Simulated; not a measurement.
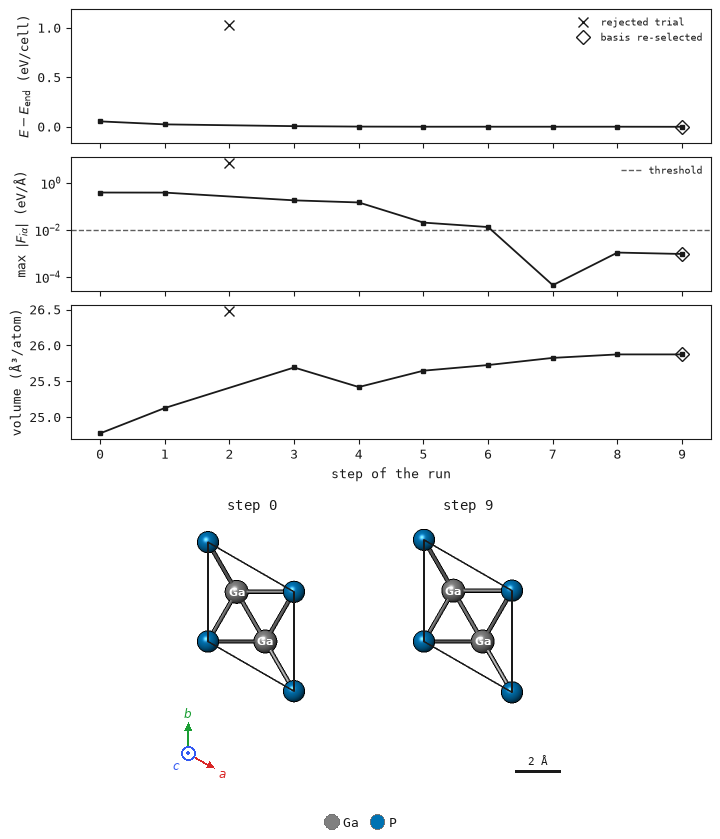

First and last geometry of a relaxation of solid GaP (a generated structure, set up in P6/mmm), with the history of the run. A ball-and-stick model of the cell of the calculation, seen along the c axis.

Level of theory: DFT PBE, scalar-relativistic, plane waves, PAW. Set-up: plane-wave cutoff 420 eV; k-point mesh 12 × 12 × 8; occupations gaussian; smearing width 0.1 eV; no spin polarisation; cell and atoms relaxed; force threshold 0.01 eV/Å; at most 80 steps.

Q: Did the run converge, and what did it change?

A: It converged. The largest moves relative to the cell, 0.039 Å, are those of P atoms. Ga stays in place. The volume changes by +4.4 %, with a = b 4.455 → 4.558 Å (+2.3 %), c 5.766 → 5.752 Å (−0.2 %). Among the contacts that change: P–P 2.275 → 2.192 Å, Ga–Ga 2.572 → 2.632 Å, Ga–P 2.812 → 2.851 Å. The space group stays P6/mmm (No. 191). Over 7 accepted moves (9 points after the start) the energy falls by 54.8 meV per cell of the calculation. The largest force component goes from 0.4 to 0.00097 eV/Å. The pressure goes from 0.50 to 0.01 GPa. The line search rejected the trial step at point 2 of the run, counted from 0. At 1 point the geometry stayed and the basis and grid were re-selected for the new cell (energy shift of 0.9 meV per cell of the calculation at most each time).

```
step  E − E(0), meV/atom  largest force component, eV/Å  pressure, GPa  volume, Å³/atom                      note
   0                0.00                         0.3962           0.50           24.776                          
   1               -7.54                         0.3937           0.23           25.129                          
   2              243.61                         7.0895           8.25           26.477                  rejected
   3              -12.05                         0.1844          -0.74           25.693                          
   4              -13.16                         0.1501          -0.18           25.421                          
   5              -13.48                         0.0209           0.05           25.649                          
   6              -13.49                         0.0135           0.03           25.728                          
   7              -13.49                         0.0000           0.00           25.827                          
   8              -13.48                         0.0011           0.00           25.876                          
   9              -13.70                         0.0010           0.01           25.876  same geometry, new basis
```

Timing: the PBE cell relaxation behind this (4 atoms in its input) needed 5.2 min on one thread of AMD EPYC (Zen 3), with a peak memory of 0.51 GiB. Launch command: `dft run input.yaml --threads 1 --pin off --max-ram 2560MiB --backend cpu --events-out ev --progress --plain --runs-dir out`. The host was shared, and the program was a development build.
